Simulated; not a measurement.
## Energy of P along an even scaling of the cell

System: P (P6₃/mmc, 2 atoms in the cell).
Method: DFT, RPBE, plane waves (420 eV) with PAW, scalar-relativistic, no spin polarisation.

The 6 runs differ only in the geometry, by an even scaling of the cell at fixed fractional positions.

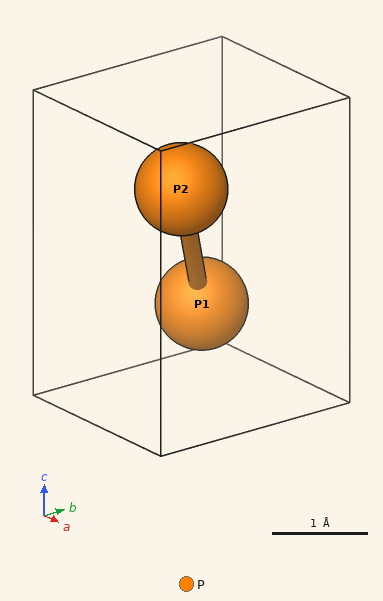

Figure 1. The structure of run 4 (ball-and-stick view of the cell of the calculation, seen slightly off an axis; atoms are numbered from 1 in the order of the input).

### Input of run 4
```yaml
crystal:
  lattice:
    - [3.3504869122, 0.0, 0.0]
    - [-1.6752434561, 2.901606781, 0.0]
    - [0.0, 0.0, 3.2856417552]
  atoms:
    - { symbol: P, position: [0.3333333333, 0.6666666667, 0.25] }
    - { symbol: P, position: [0.6666666667, 0.3333333333, 0.75] }
hamiltonian:
  xc: rpbe
  pseudopotentials:
    kind: paw
    paw:
      P: "pseudopotentials/P.paw"
basis:
  ecutwfc: 420
  fft_grid_basis: typed
kpoints:
  mp_grid: { grid: [12, 12, 11], shift: [0, 0, 0] }
magnetization:
  spin_polarized: false
scf:
  occupations: { method: fermi_dirac, width: 0.1 }
  lower_state_search: "off"
output:
  stress: true
```

Run 2 differs from it as follows:
```diff
-    - [3.3504869122, 0.0, 0.0]
-    - [-1.6752434561, 2.901606781, 0.0]
-    - [0.0, 0.0, 3.2856417552]
+    - [3.2622749181, 0.0, 0.0]
+    - [-1.631137459, 2.8252129532, 0.0]
+    - [0.0, 0.0, 3.1991370116]
```

### Results, with one run withheld

```csv
run,volume per atom (Å³),"free energy per atom, from the lowest run given (meV)",pressure (GPa)
1,14.128,32.98,8.91
2,14.743,?,?
3,15.357,0.00,0.25
4,15.971,5.38,−2.94
5,16.585,21.75,−5.51
6,17.200,47.05,−7.63
```

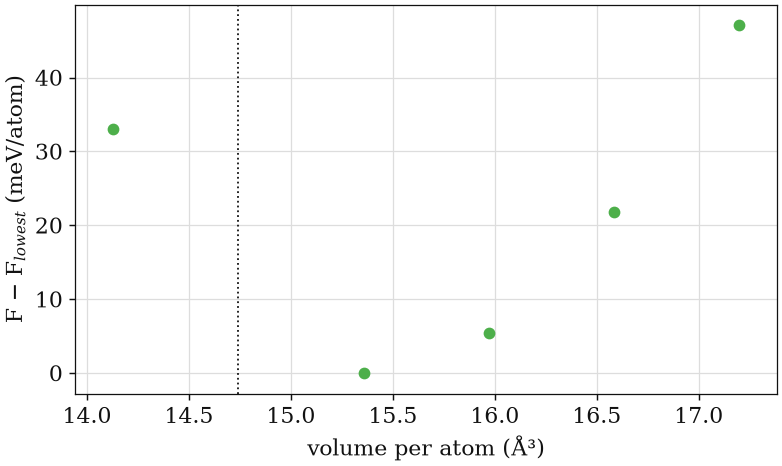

Figure 2. Free energy per atom of the runs given; the dotted line marks run 2.

What should run 2 give?

A cubic polynomial in V^(−2/3) (the Birch–Murnaghan form), fitted to the 5 runs given, misses them by at most 0.01 meV per atom. With x = V^(−2/3) − 0.15890 Å⁻², it reads F = 2.5228 − 1914 x + 3.5756e+05 x² + 2.7968e+05 x³ (meV per atom). At run 2 it gives 8.12 meV per atom, and the run itself gives 8.21. The slope of the fit gives a pressure −dF/dV of 4.14 GPa there, and the run prints 4.16 GPa. The fit has its minimum at 15.398 Å³ per atom, where V d²F/dV² gives 86.9 GPa. Cell shape and fractional positions are held, so this is the stiffness under even scaling; the relaxed bulk modulus wasn't computed.

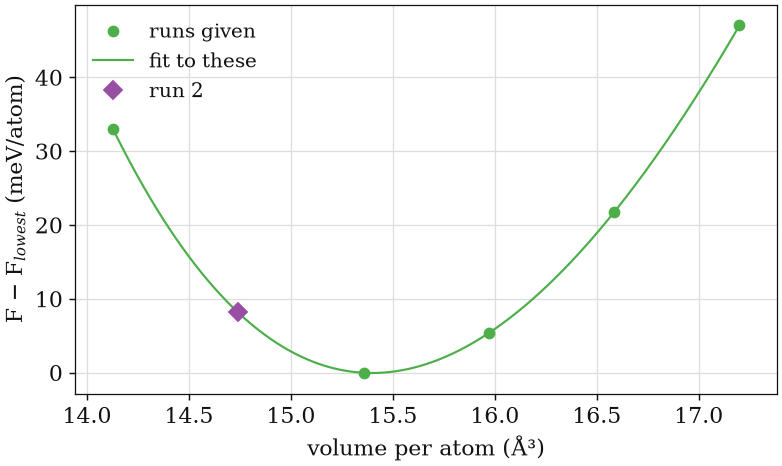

Figure 3. The fit and the withheld run.

### Output, shortened to warnings, some set-up lines, iterations and results (run 2)
```
Basis set: ecut = 420 eV, 599 PW (Γ)
Symmetry: 24 space group operations
k-points: 114 of 1584
Initial density: superposition of atomic densities (neutral atoms: chi_scale 0, normalization atom), corrected by the library's trained network
[...]
SCF iter   1: F=—  HF=-1516.940583 eV  |F-HF|=—  |Δ(HF+E_count)|=         —  Δρ=4.87e-3  dr2=3.10e-3  ethr=1.77e-3  ⟨swp⟩=5.6  Hψ=8124  notcnv=0
SCF iter   2: F=—  HF=-1516.941503 eV  |F-HF|=—  |Δ(HF+E_count)|=   9.21e-4  Δρ=2.85e-3  dr2=1.07e-3  ethr=3.10e-5  ⟨swp⟩=1.9  Hψ=2198  notcnv=0
SCF iter   3: F=—  HF=-1516.942147 eV  |F-HF|=—  |Δ(HF+E_count)|=   6.44e-4  Δρ=1.56e-4  dr2=4.35e-6  ethr=1.07e-5  ⟨swp⟩=2.4  Hψ=1579  notcnv=0
SCF iter   4: F=—  HF=-1516.942148 eV  |F-HF|=—  |Δ(HF+E_count)|=   1.37e-6  Δρ=2.55e-5  dr2=9.96e-8  ethr=4.35e-8  ⟨swp⟩=2.3  Hψ=1599  notcnv=0
SCF iter   5: F=-1516.942148 eV  HF=-1516.942148 eV  |F-HF|=1.46e-9  |Δ(HF+E_count)|=   1.72e-7  Δρ=4.87e-6  dr2=7.81e-9  ethr=9.96e-10  ⟨swp⟩=2.0  Hψ=1603  notcnv=0
SCF iter   6: F=-1516.942148 eV  HF=-1516.942148 eV  |F-HF|=2.27e-11  |Δ(HF+E_count)|=  5.17e-10  Δρ=3.18e-7  dr2=1.89e-11  ethr=7.81e-11  ⟨swp⟩=1.3  Hψ=3153  notcnv=0
SCF 1 converged in 6 iterations: F = -1516.942148 eV  dr2 = 1.89e-11
SCF converged after 6 iterations
Free energy (F): -1516.942148 eV
Harris-Foulkes:  -1516.942148 eV  (|F-HF|=2.27e-11)
Internal energy: -1516.917170 eV  (E = F + TS)
E sigma→0 (E₀):  -1516.929659 eV
Entropy (-TS):   -0.024979 eV (-12.489 meV/atom)
Fermi energy:    11.025981 eV
--- Per-component energies (eV) ---
  E_band       = 42.860211
  E_kinetic    = 141.758809
  E_local      = -51.786198  (includes V_loc(G=0)·N_el)
  E_nonlocal   = 65.487732
  E_hartree    = 12.030933
  E_xc         = -123.739248
  E_vxc        = -122.619441  (∫ρ·V_xc dr)
  E_paw        = -1144.584782  (= ΣΔE_a)
  E_vpaw       = -14.042547  (= ΣTr[D̂ρ^β])
  E_aug_tail   = 0.000006  (compensation charges beyond the density's cutoff)
  E_ewald      = -416.023322
  E_core_change = -0.061100  (= ΣΔE_core)
  E_smearing   = -0.024979  (= −TS)
  E_closure    = 0.000000  (closes the sum)
  Σ components = -1516.942148   (vs F -1516.942148, Δ=0.00e0)
--- Stress (GPa, compression-positive) ---
        3.736341      -0.000000       0.000000
       -0.000000       3.736341       0.000000
        0.000000       0.000000       5.007866
  P = ⅓ Tr σ = 4.1602 GPa (41.602 kbar)
```

Cost: 6 timed runs behind this (RPBE equation of state; inputs of 2 atoms) needed 0.54 to 0.59 s of wall time each (median 0.56 s), on 2 threads of AMD EPYC 9R45 (Zen 5). The hosts were shared, and the program was a development build.
